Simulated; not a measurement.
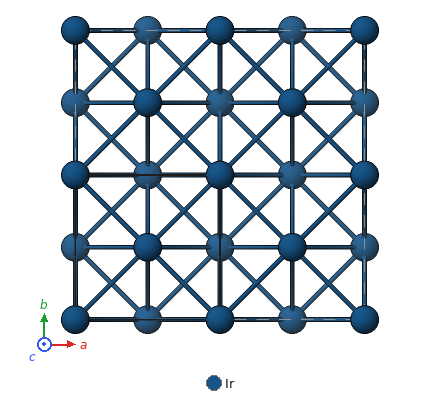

Ir (Fm-3m, No. 225): the geometry relaxed with DFT, PAW plane waves, pbe, spin-orbit; the starting structure was generated, so it need not be a known form of this composition.

```
Ir
1.0
     3.87642    0.00000    0.00000
     0.00000    3.87642    0.00000
     0.00000    0.00000    3.87642
Ir
4
Direct
  0.00000 0.00000 0.00000
  0.00000 0.50000 0.50000
  0.50000 0.00000 0.50000
  0.50000 0.50000 0.00000
```

> What will a dark-field STEM-like image along [001] show? Simulated incoherent Z contrast: every atom adds Z^1.7 spread by a probe of 1.26 Å full width; channelling and multiple scattering are left out. Shot noise was added.

The columns repeat on a square net with a repeat of 1.94 Å (plane group p4mm). All columns are alike (Ir). The shortest distance between visible columns is 1.94 Å in projection. Along the beam the structure repeats every 3.88 Å (by the cell; the image doesn't show it).

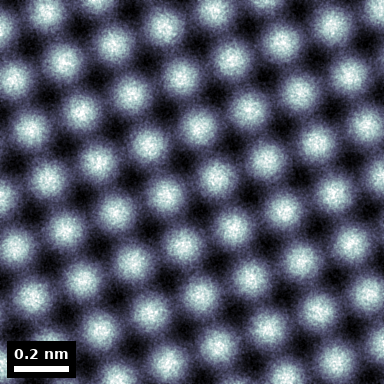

The simulated image.

Run time: the run behind this needed 58 s of wall time on 2 threads (processor not recorded). The command was `dft run input.yaml --threads 2 --pin off --max-ram 3584MiB --backend cpu --events-out ev --progress --plain --runs-dir out`. The program was a development build.
